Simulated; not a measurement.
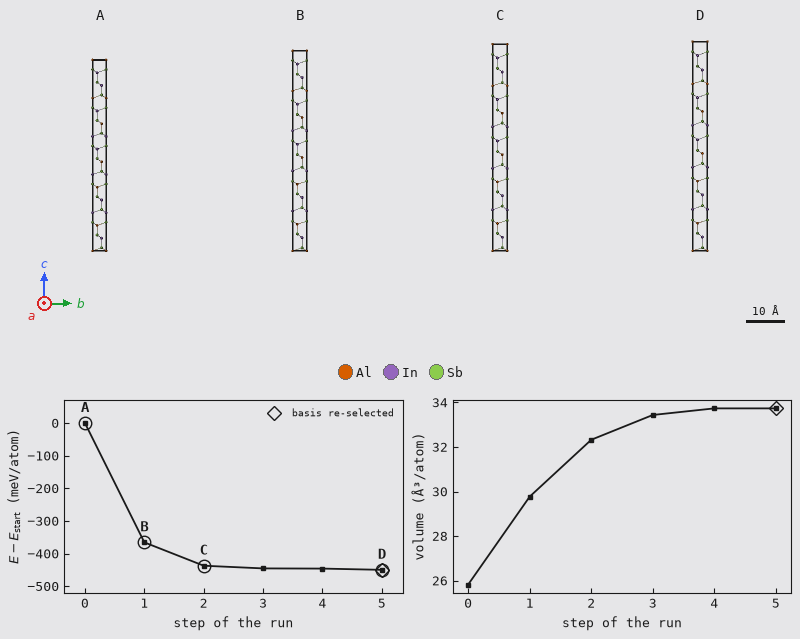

Frames of a relaxation of crystalline Al$_{2}$In$_{3}$Sb$_{5}$ (a generated structure, set up in R3m) (coarse preliminary run), marked on the history of the run. Style: ball-and-stick. Shown: the conventional cell (3 times the calculation's cell), along the a axis. Lengths and directions refer to the drawn axes.

Computed with DFT PBE, scalar-relativistic, plane waves, PAW. Set-up: plane-wave cutoff 420 eV; k-point mesh 6 × 6 × 6; occupations gaussian; smearing width 0.1 eV; no spin polarisation; cell and atoms relaxed; force threshold 0.04 eV/Å; at most 70 steps.

Q: What happens along the run?

A: Over 4 accepted moves (5 points after the start) the energy falls by 450 meV per atom. The largest force component goes from 1.7 to 0.033 eV/Å. The pressure goes from 21.76 to 0.13 GPa. The SCF was repeated once at an unchanged geometry on a basis and grid sized afresh for the cell, which shifted the energy by 3.9 meV per atom at most. The atom that moves furthest relative to the cell is a Sb atom (0.16 Å along +c). Largest moves by element: Sb 0.16 Å, In 0.08 Å, Al 0.04 Å. The drawn cell changes as follows: a = b 4.180 → 4.566 Å (+9.2 %), c 51.196 → 56.060 Å (+9.5 %); the volume changes by +30.6 %. Near-neighbour distances that change, for instance: In–Sb 2.560 → 2.868 Å, In–Sb 2.560 → 2.830 Å, Al–Sb 2.560 → 2.760 Å, Al–Sb 2.560 → 2.688 Å. Bond angles that change, for instance: Sb–Al–Sb 109.5° → 107.3°, Al–Sb–In 109.5° → 107.3°, Al–Sb–Al 109.5° → 111.5°. The space group stays R3m (No. 160). Cost: 51 s on 4 threads of Intel(R) Xeon(R) 6975P-C (Granite Rapids) (shared host), peak memory 1.2 GiB. Energy changes below include the shifts from bases selected anew. From step 0 to 1: Sb atoms move most (0.10 Å), volume +15.3 %, energy −366 meV per atom. From step 1 to 2: In and Sb atoms move most (0.04 Å), volume +8.6 %, energy −71.6 meV per atom. From step 2 to 5: a Sb atom moves most (0.03 Å), volume +4.4 %, energy −12.7 meV per atom.

| step | E − E(0), meV/atom | largest force component, eV/Å | pressure, GPa | volume, Å³/atom | note |
| --- | --- | --- | --- | --- | --- |
| 0 | 0.00 | 1.6637 | 21.76 | 25.824 |  |
| 1 | -365.53 | 0.3854 | 7.22 | 29.772 |  |
| 2 | -437.11 | 0.1830 | 2.03 | 32.325 |  |
| 3 | -445.37 | 0.1035 | 0.33 | 33.438 |  |
| 4 | -445.91 | 0.0346 | -0.06 | 33.734 |  |
| 5 | -449.76 | 0.0334 | 0.13 | 33.734 | same geometry, new basis |
